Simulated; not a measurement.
System: Mo₃WSe₈, space group P-6m2 (No. 187) (cell built by us, not taken from a database).

The given structure:
```xyz
12
Lattice="3.3206 0.0000 0.0000 -1.6603 2.8757 0.0000 0.0000 0.0000 30.3336" Properties=species:S:1:pos:R:3 pbc="T T T"
Mo    1.6603    0.9586    0.0000
Mo    0.0000    1.9172   22.7640
Mo    0.0000    1.9172    7.5695
W     1.6603    0.9586   15.1668
Se    0.0000    1.9172    1.6688
Se    0.0000    1.9172   16.8451
Se    1.6603    0.9586   24.4329
Se    1.6603    0.9586    9.2383
Se    0.0000    1.9172   28.6647
Se    0.0000    1.9172   13.4885
Se    1.6603    0.9586   21.0952
Se    1.6603    0.9586    5.9007
```

Calculation: optical phonons of an insulator on the approach to the zone centre along x, y and z with the field of polar modes, imaginary frequencies are negative, field response on a mesh refined by the program; plane waves with PAW datasets. Level: PBE, no spin polarisation.

- wave cutoff: 420 eV
- k mesh: 12×12×1
- occupations: fixed
- pressure: 0 GPa

Predict the polar optical modes, transverse and longitudinal, for each direction of approach to the zone centre.

Along x the polar lines lie at 238.7, 239.0, 277.0, 277.0, 280.4, 342.6 cm⁻¹; along y the polar lines lie at 238.7, 239.0, 277.0, 277.0, 280.4, 342.6 cm⁻¹; along z the polar lines lie at 238.7, 277.0, 277.0, 343.1 cm⁻¹ (lines above 2 % of the strongest).

```csv
at,frequency (cm⁻¹),degeneracy,dipole strength ((D/Å)²/amu)
x,3.2,2,0
x,3.5,2,0
x,4.8,1,0
x,4.8,1,0
x,5.0,1,0
x,5.4,1,0
x,7.4,1,0
x,162.1,2,0
x,162.2,1,0
x,162.2,1,0
x,162.2,2,0
x,168.0,2,0
x,234.7,1,0
x,234.8,1,0
x,234.8,1,0
x,238.7,1,0.373
x,239.0,1,0.311
x,241.4,1,0
x,277.0,1,3.08
x,277.0,2,0
x,277.0,1,0
x,277.0,1,0.509
x,280.4,1,3.65
x,298.4,1,0.034
x,342.6,1,0.208
x,343.1,1,0
x,343.1,1,0
y,3.2,2,0
y,3.5,2,0
y,4.8,1,0
y,4.8,1,0
y,5.0,1,0
y,5.4,1,0
y,7.4,1,0
y,162.1,2,0
y,162.2,1,0
y,162.2,1,0
y,162.2,2,0
y,168.0,2,0
y,234.7,1,0
y,234.8,1,0
y,234.8,1,0
y,238.7,1,0.373
y,239.0,1,0.311
y,241.4,1,0
y,277.0,1,3.08
y,277.0,2,0
y,277.0,1,0
y,277.0,1,0.509
y,280.4,1,3.65
y,298.4,1,0.034
y,342.6,1,0.208
y,343.1,1,0
y,343.1,1,0
z,3.2,2,0
z,3.5,2,0
z,4.8,2,0
z,5.0,1,0
z,5.4,1,0
z,7.4,1,0
```
(the first 60 of 76 rows)

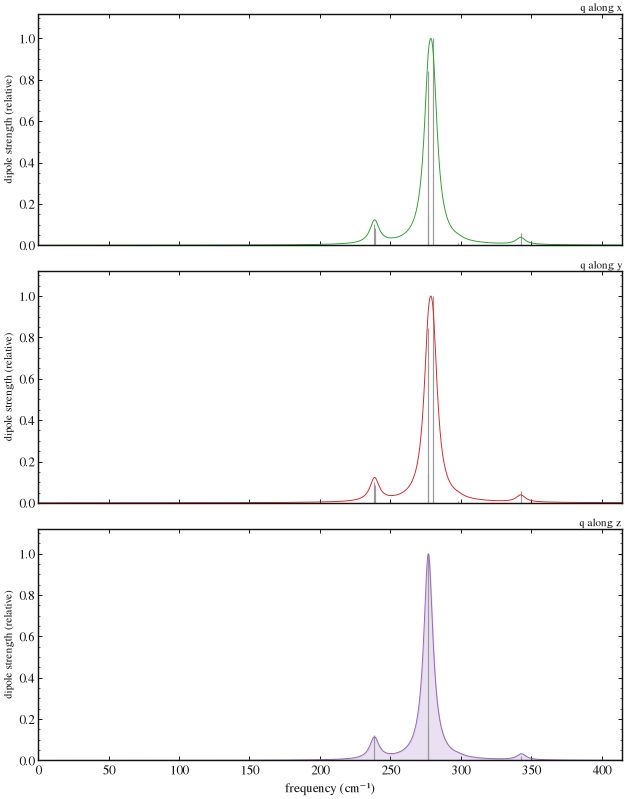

Lines are broadened by Lorentzians of 8 cm⁻¹ full width; each panel is scaled to its strongest line.

The PBE phonon run behind this took 20 min on 4 threads of Arm Neoverse V2, with a peak memory of 5.3 GiB. Command: `dft run input.yaml --threads 4 --pin off --max-ram 8192MiB --backend cpu --events-out ev --progress --plain --runs-dir out`. The host was shared with other jobs. The program was a development build.
